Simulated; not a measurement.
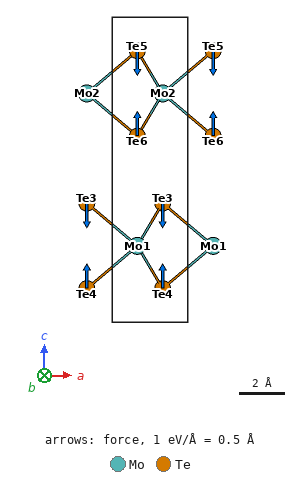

Starting geometry of crystalline Te2Mo (built on the 2H (MoS2) bulk type) with the computed forces as blue arrows. The picture is a ball-and-stick view of the cell of the calculation, seen along the b axis.

All numbers below come from DFT, PBE-D3(BJ), plane waves, PAW.

Input
```yaml
crystal:
  lattice:
    - [3.96064994, 0.0, 0.0]
    - [-1.98032497, 3.4300234635, 0.0]
    - [0.0, 0.0, 13.80018256]
  atoms:
    - { symbol: Mo, position: [0.3333333333, 0.6666666667, 0.25] }
    - { symbol: Mo, position: [0.6666666667, 0.3333333333, 0.75] }
    - { symbol: Te, position: [0.6666666667, 0.3333333333, 0.3901101494] }
    - { symbol: Te, position: [0.6666666667, 0.3333333333, 0.1098898506] }
    - { symbol: Te, position: [0.3333333333, 0.6666666667, 0.8901101494] }
    - { symbol: Te, position: [0.3333333333, 0.6666666667, 0.6098898506] }
kpoints:
  mp_grid: { grid: [6, 6, 2] }
hamiltonian:
  xc: pbe
  dispersion: d3bj
scf:
  occupations: { method: fermi_dirac, width: 0.02 }
relax:
  f_tol: 0.005
  cell: {}
```

Launched with:
```bash
dft run input.yaml --threads 2 --pin off --max-ram 29491MiB --backend cpu --events-out ev --progress --plain --runs-dir out
```

> Is this structure relaxed? If not, where do the atoms go?

It isn't relaxed: the largest force vector, on Te atoms, is 2.31 eV/Å. The atoms end up moving mostly along the starting forces (cosine between the two patterns 1.00). The largest moves relative to the cell, 0.10 Å, are those of Te3, Te4, Te5 and Te6. Te4 goes along +c. Mo stays in place. Cell: a = b 3.961 → 3.498 Å (−11.7 %), c 13.800 → 13.684 Å (−0.8 %). Volume −22.7 %. Near-neighbour distances that change, for instance: Te3–Te3 3.961 → 3.498 Å, Mo1–Te3 2.995 → 2.716 Å. Among the angles between lasting bonds that change: Te3–Mo1–Te4 80.4° → 84.0°, Te3–Mo1–Te3 82.8° → 80.2°, Mo1–Te3–Mo1 82.8° → 80.2°. The space group stays P6_3/mmc (No. 194). After 6 accepted moves (8 points after the start) the energy has fallen by 499 meV per atom. Largest force component: 2.3 eV/Å at the start, 0.00056 eV/Å at the end. The pressure goes from −16.09 to −0.01 GPa. The line search rejected the trial step at point 3 of the run, counted from 0. At 1 point the geometry stayed and the basis and grid were re-selected for the new cell (energy shift of 0.8 meV per atom at most each time).

Timing: the PBE-D3(BJ) relaxation behind this (6 atoms in its input) took 31 s of wall time on 2 threads of AMD EPYC 7R13 (Zen 3). The host was shared, and the program was a development build.
